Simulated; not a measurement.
**LaN: density, localisation and related maps**

Input file:

```
crystal:
  lattice:
    - [0.0, 2.8023844612, 2.8023844612]
    - [2.9612796601, 0.0, 2.8023844612]
    - [2.9612796601, 2.8023844612, 0.0]
  atoms:
    - { symbol: La, position: [0.0, 0.0, 0.0] }
    - { symbol: "N", position: [0.25, 0.25, 0.25] }
kpoints:
  mp_grid: { grid: [8, 8, 8] }
  band_path:
    path:
      - [0.0, 0.0, 0.0]
      - [-0.5, -0.5, 0.0]
      - [-0.375, -0.375, 0.25]
      - [-0.375, 0.0, 0.375]
      - [0.0, 0.0, 0.5]
      - [-0.5, -0.25, 0.25]
      - [0.5, 0.0, 0.5]
    npoints: 1
hamiltonian:
  xc: r2scan
scf:
  occupations: { method: fixed }
  n_extra_bands: 4
output:
  forces: true
  stress: true
  eigenvalues: true
  write_density: true
  write_potential: true
  elf: true
  volumetric_format: npy
```

Command:

```sh
dft run input.yaml --threads 4 --pin off --max-ram 3686MiB --backend cpu --events-out ev --progress --plain --runs-dir out
```

Below, planes, directions and counts refer to the conventional cell (a = 3.96 Å, b = 3.96 Å, c = 5.92 Å, α = 90.00°, β = 90.00°, γ = 90.00°).

Space group I-4m2; started from the zincblende prototype, which need not be the ambient phase; changed on purpose from its base cell (uniaxial x strain +5.7%); computed pressure about −5 GPa in this cell.

Computed with an electronic-structure code, DFT, r2SCAN, plane waves, PAW.

Core electrons are frozen (PAW), and the valence fields are smoothed inside the atomic spheres.

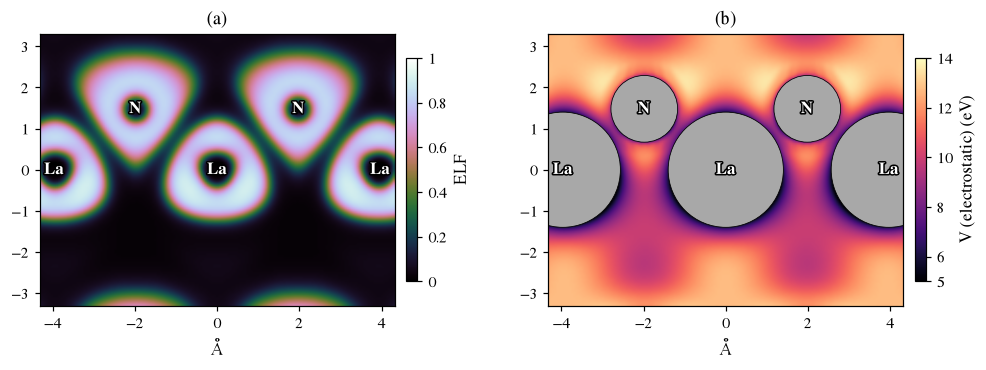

Figure 1. (a) electron localisation function; (b) electrostatic potential energy of an electron on the (010) plane of the conventional cell. Grey discs cover the atomic cores in the potential map.

### What does the map show?

- Atoms in the plane: La and N.
- La–N (2.47 Å): the ELF peaks at about 0.80 in the valence shell of N, 0.6 Å from its nucleus, and drops to about 0.25 between the two atoms: a largely ionic contact.
- The features right at La lie inside the PAW spheres, where the map follows smoothed inner orbitals and isn't to be read closely.
- Outside the cores the potential energy rises away from the atoms and is highest about 1.2 Å from the nearest atoms; its zero is arbitrary.

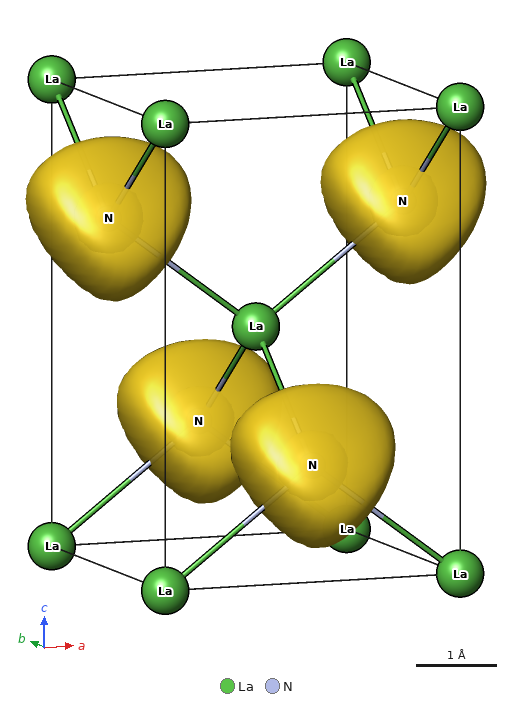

Figure 2. Isosurface of the ELF at 0.7 (yellow), seen slightly off an axis. Core shells and regions of very low density are left out. Sticks mark near contacts.

### Where are the electrons localised?

At this value the surface marks out two regions wrapped around N (the valence shell of each), counted in one cell of 4 atoms. Regions shared between cells count once.

### Does the calculation give a band gap?

It is gapped, with a Kohn–Sham gap of 1.4 eV on the k-point mesh, an upper bound to the gap of this method.

Cost: the r2SCAN single point behind this (2 atoms in its input) took 4 s (wall time) on 4 threads of Arm Neoverse V1, with a peak memory of 0.5 GiB. The host was shared, and the program was a development build.
